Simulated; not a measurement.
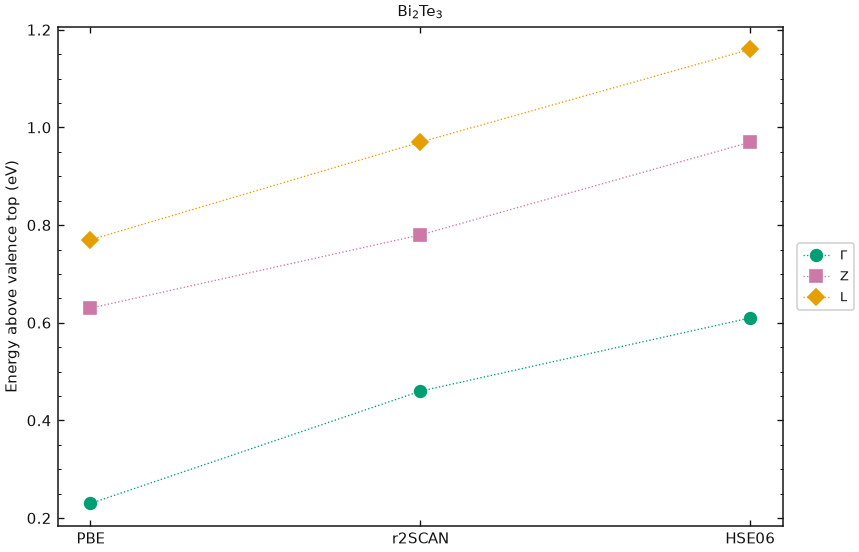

Lowest conduction level at each named k point, counted from the valence-band top at Γ, by several methods on one cell of Bi$_{2}$Te$_{3}$, space group R-3m (No. 166), 5 atoms in the primitive cell, relaxed with r2SCAN+rVV10, then under +2.5 % epitaxial xy strain; a = 4.501 Å, c = 30.467 Å (hexagonal axes). All runs are without spin-orbit coupling and carry no moments. Points keep the names that they have in the unstrained cell. The names follow the standardised cell of this lattice; in reduced coordinates of the cell that was run, Z is (0.5, 0.5, 0.5) and L is (0.5, 0, 0).

Does HSE06 shift these levels rigidly from PBE?

The shifts are +0.38 eV at Γ, +0.34 eV at Z and +0.39 eV at L, and at points that aren't plotted +0.41 eV (F): over the named points that both runs hold, a spread of 0.07 eV on a mean of 0.38 eV, so one shift describes them only roughly.

How do the methods rank at Γ?

From low to high: PBE 0.23, r2SCAN 0.46, HSE06 0.61 eV.

Do the methods agree on which of these conduction levels is lowest?

Yes: all put it at Γ.

| method | program | Γ (eV) | Z (eV) | L (eV) |
| --- | --- | --- | --- | --- |
| PBE | unnamed code | 0.23 | 0.63 | 0.77 |
| r2SCAN | unnamed code | 0.46 | 0.78 | 0.97 |
| HSE06 | unnamed code | 0.61 | 0.97 | 1.16 |

Settings. PBE: built-in PAW set, 8×8×8 k mesh, 420 eV cutoff, Fermi-Dirac smearing of 0.02 eV. r2SCAN: built-in PAW set, 8×8×8 k mesh, 500 eV cutoff, fixed occupations. HSE06: built-in PAW set, 4×4×4 k mesh, 420 eV cutoff, fixed occupations.

Spin-orbit coupling is left out, which matters for Bi and Te and can close so small a gap. With spin-orbit coupling the bands at Γ invert, which makes this a topological insulator. The cell was built by a generator and needn't be a form met in nature. r2SCAN and HSE06: the PAW data sets were made with another functional. HSE06: the k mesh is thin for exact exchange. The names follow the standardised cell of this lattice; in reduced coordinates of the cell that was run, F is (0.5, 0, 0.5).

Wall-clock times with 5 atoms in the input: PBE single point, 37 s on 2 threads of Arm Neoverse N1; r2SCAN single point, 74 s on 2 threads of Arm Neoverse N1; HSE06 single point, 2.6 min on 4 threads of Arm Neoverse V2. Launch command of the longest: `dft run input.yaml --threads 4 --pin off --max-ram 4608MiB --backend cpu --events-out ev --progress --plain --runs-dir out`. The times give a sense of scale, and aren't a controlled comparison. The hosts were shared, and the program was a development build.
